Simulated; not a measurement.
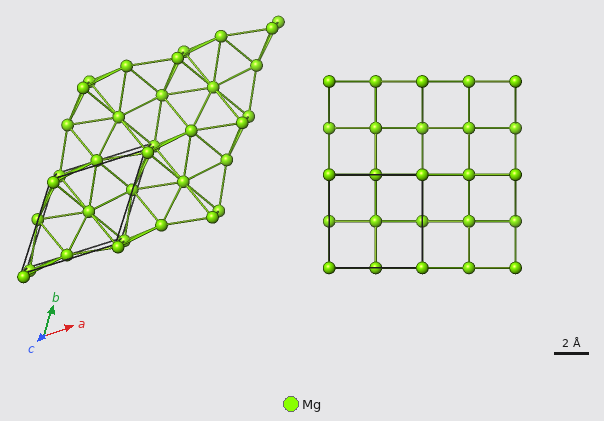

Two geometries of crystalline Mg (a generated structure, set up in I4_1/amd), drawn at one scale. One is the start of a relaxation, the other its converged end. The picture is a ball-and-stick view of the conventional cell (2 times the calculation's cell), repeated 2 × 2 × 1 with one cell outlined, seen along the c axis. Lengths and directions refer to the drawn axes.

Computed with an electronic-structure code, DFT, r2SCAN, plane waves (500 eV) with PAW, scalar-relativistic. Set-up: plane-wave cutoff 500 eV; k-point mesh 12 × 12 × 8; occupations fermi dirac; smearing width 0.1 eV; no spin polarisation; cell and atoms relaxed; force threshold 0.01 eV/Å; at most 60 steps.

Which one is relaxed?

Answer. The left one is the relaxed one. Phase: beta-Sn type. Over 16 accepted moves (19 points after the start) the energy falls by 325 meV per atom. The pressure goes from 0.69 to 0.00 GPa. The line search rejected the trial step at point 14 of the run, counted from 0. The SCF was repeated twice at an unchanged geometry on a basis and grid sized afresh for the cell, which shifted the energy by 7.4 meV per atom at most. The largest moves relative to the cell, 0.23 Å, are those of Mg atoms. Cell: a = b 5.633 → 6.029 Å (+7.0 %), c 3.076 → 3.192 Å (+3.8 %), α 90.0° → 105.2°, β 90.0° → 105.2°, γ 90.0° → 54.6°. Volume −7.4 %. Among the contacts that change: Mg–Mg 4.270 → 3.192 Å, Mg–Mg 3.641 → 3.157 Å, Mg–Mg 2.920 → 3.154 Å, Mg–Mg 3.076 → 3.192 Å. Bond angles that change, for instance: Mg–Mg–Mg 94.0° → 146.0°, Mg–Mg–Mg 94.0° → 60.8°, Mg–Mg–Mg 105.3° → 90.1°. The space group (tolerance 0.01 Å) goes from I4_1/amd (No. 141) to C2/c (No. 15). Cost: 8.6 min on 1 thread of Intel(R) Xeon(R) Platinum 8259CL CPU @ 2.50GHz (Skylake/Cascade Lake) (shared host), peak memory 0.9 GiB.
